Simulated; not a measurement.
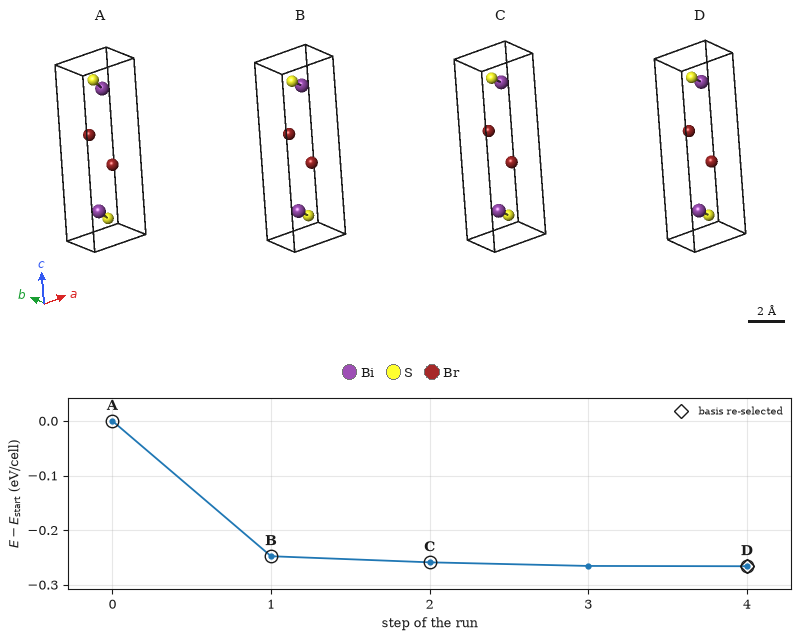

Frames of a relaxation of solid BiSBr (built on the YOF-166 type type), marked on the history of the run. The picture is a ball-and-stick view of the cell of the calculation, reduced to other axes, seen slightly off an axis. Lengths and directions refer to the drawn axes.

Case: shaken.

Theory: DFT, PBEsol, plane waves, PAW. (plane-wave cutoff 420 eV; k-point mesh 4 × 4 × 4; occupations fermi dirac; smearing width 0.05 eV; no spin polarisation; cell and atoms relaxed; force threshold 0.01 eV/Å; at most 120 steps)

### What happens along the run?

The largest move relative to the cell is that of an S atom, 0.16 Å along [−3 −1 −2]. Largest moves by element: S 0.16 Å, Br 0.09 Å, Bi 0.08 Å. Cell: a 4.501 → 4.546 Å (+1.0 %), b 4.533 → 4.557 Å (+0.5 %), c 10.077 → 10.346 Å (+2.7 %), α 78.8° → 77.1°, β 78.1° → 77.4°, γ 61.3° → 60.0°. Volume +2.4 %. Some distances before and after: S–S 2.917 → 3.255 Å, Bi–S 2.922 → 2.769 Å, Bi–Br 2.968 → 3.115 Å, Bi–S 2.658 → 2.791 Å. Bond angles that change, for instance: Bi–S–Bi 115.7° → 108.3°, Bi–S–Bi 105.3° → 110.6°, Bi–S–Bi 113.0° → 108.3°. Within 0.06 Å the space group is P1 at the start and R-3m at the end; at a tighter tolerance it can be lower. Over 3 accepted moves (4 points after the start) the energy falls by 0.266 eV per cell of the calculation. Largest force component: 1.3 eV/Å at the start, 0.0096 eV/Å at the end. The pressure goes from 1.05 to 0.01 GPa. At 1 point the geometry stayed and the basis and grid were re-selected for the new cell (energy shift of 0.5 meV per cell of the calculation at most each time). The run took 43 s on 2 threads of Arm Neoverse V1, with other jobs on the host, peak memory 0.5 GiB. Energy changes below include the shifts from bases selected anew. From step 0 to 1: an S atom moves most (0.20 Å), volume +0.7 %, energy −0.248 eV per cell of the calculation. From step 1 to 2: a Br atom moves most (0.07 Å), volume +2.0 %, energy −11.2 meV per cell of the calculation. From step 2 to 4: a Br atom moves most (0.04 Å), volume −0.4 %, energy −7.2 meV per cell of the calculation.
